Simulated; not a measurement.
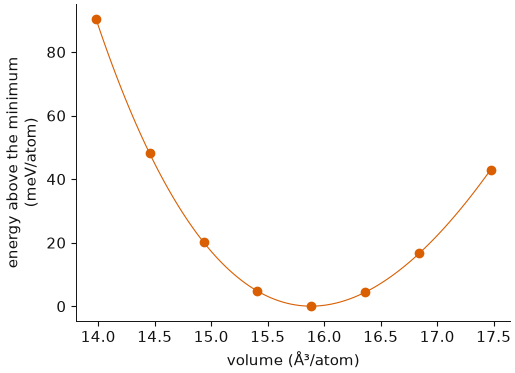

Plotted: energy above the minimum against volume for TiAl₃, space group P6_3/mmc (No. 194) (cell built by us, not taken from a database).

Cell as given: a = 5.575 Å, b = 5.575 Å, c = 4.722 Å, α = 90.00°, β = 90.00°, γ = 120.00°; 8 atoms.

Computed with an electronic-structure code: third-order Birch-Murnaghan fit to density functional energies at scaled volumes of the given relaxed cell, shape and atoms relaxed at each volume (as far as symmetry leaves them free); energies count from the fitted minimum; plane waves with PAW datasets, Γ-centred k mesh. Level: PBE, no spin polarisation.

wave cutoff 420 eV; k mesh 12×12×8; occupations Gaussian; smearing width 0.1 eV.

Q: How stiff is the solid, and where is its volume at rest?

A: A third-order Birch–Murnaghan fit gives V0 = 15.88 Å³/atom, B0 = 102 GPa and B′ = 4.2.

Q: Is there a gap?

A: No, the levels on the k mesh show a metal at every point.

Wall times with 8 atoms in the input, where recorded: PBE cell relaxation, 14 s; PBE fixed-volume relaxation (7 runs), 13 to 17 s each. They ran on 4 threads of AMD EPYC 7R43 (Zen 3). Each time covers all that its run computed. The hosts were shared with other jobs. The program was a development build.
